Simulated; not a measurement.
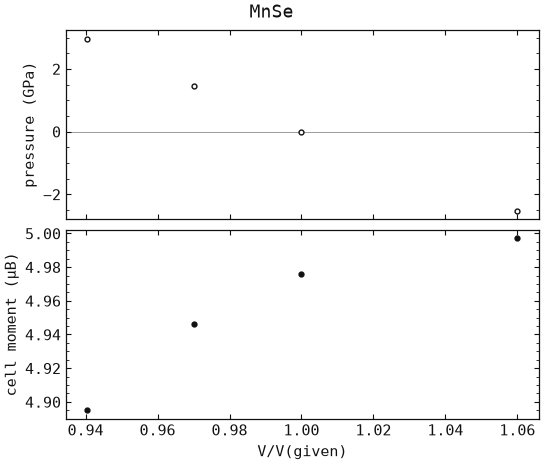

Plotted: pressure and cell moment against V/V(given) for MnSe, space group F-43m (No. 216) (cell built by us, not taken from a database).

Starting cell:
```yaml
crystal:
  lattice:
    - [0.00000, 2.96576, 2.96576]
    - [2.96576, 0.00000, 2.96576]
    - [2.96576, 2.96576, 0.00000]
  atoms:
    - { symbol: Mn, position: [0.00000, 0.00000, 0.00000] }
    - { symbol: Se, position: [0.25000, 0.25000, 0.25000] }
```

Calculation: periodic Kohn-Sham DFT of a crystal at fixed atoms, scaled to the stated factor times the given cell; pressure positive in compression. Level: PBE, collinear spin. The state reached is ferromagnetic.

- method: frozen-core PAW
- relativity: scalar
- k mesh: 11×11×11
- occupations: Fermi–Dirac
- smearing width: 0.05 eV
- wave cutoff: 420 eV
- PAW set: soft_2

V(given) is 26.09 Å³/atom.

The point at V/V(given) 1.030 is left out of the plot. What does the calculation give there?

```csv
V/V(given),pressure (GPa),cell moment (μB)
1.030,-1.326,4.992
```

Keep in mind: small gap, it may come from the mesh; the moment on Mn can depend on the start.

Run times: 5 timed runs behind this (inputs of 2 atoms) took 14 to 34 s of wall time each (median 17 s), on one thread (processor not recorded). Launch command: `dft run input.yaml --threads 1 --pin off --max-ram 3072MiB --backend cpu --events-out ev --progress --plain --runs-dir out`. The program was a development build.
